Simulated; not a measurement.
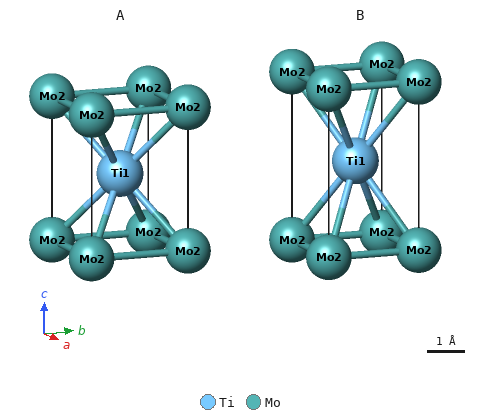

Two geometries of a crystal of TiMo (a generated structure, set up in P4/mmm) (coarse preliminary run), drawn at one scale. One is the start of a relaxation, the other its converged end. A ball-and-stick model of the cell of the calculation, seen slightly off an axis.

These are results of DFT PBE, scalar-relativistic, plane waves, PAW, not measurements. Set-up: plane-wave cutoff 420 eV; k-point mesh 6 × 6 × 4; occupations gaussian; smearing width 0.1 eV; no spin polarisation; cell and atoms relaxed; force threshold 0.04 eV/Å; at most 70 steps.

Which one is relaxed?

Answer. Structure B is the relaxed one. Over 8 accepted moves (11 points after the start) the energy falls by 166 meV per atom. All forces vanish by symmetry, so only the cell relaxes. Pressure: 5.55 GPa at the start and 0.03 GPa at the end. The line search rejected the trial step at point 1 of the run, counted from 0. The SCF was repeated twice at an unchanged geometry on a basis and grid sized afresh for the cell, which shifted the energy by 4.1 meV per atom at most. No atom moves by more than 0.005 Å relative to the cell. The volume changes by +1.7 %, with a = b 2.833 → 2.641 Å (−6.8 %), c 3.980 → 4.661 Å (+17.1 %). Among the contacts that change: Ti1–Ti1 2.833 → 2.641 Å, Mo2–Mo2 2.833 → 2.641 Å, Ti1–Mo2 2.824 → 2.986 Å. The space group stays P4/mmm (No. 123).

Limits of the set-up: the k-point mesh may be coarse for a cell with partly filled bands.

Run time: the PBE cell relaxation behind this (2 atoms in its input) took 14 s (wall time) on one thread of Intel Xeon at 2.7 GHz, with a peak memory of 0.34 GiB. The command was `dft run input.yaml --threads 1 --pin off --max-ram 2560MiB --backend cpu --events-out ev --progress --plain --runs-dir out`. The host was shared, and the program was a development build.
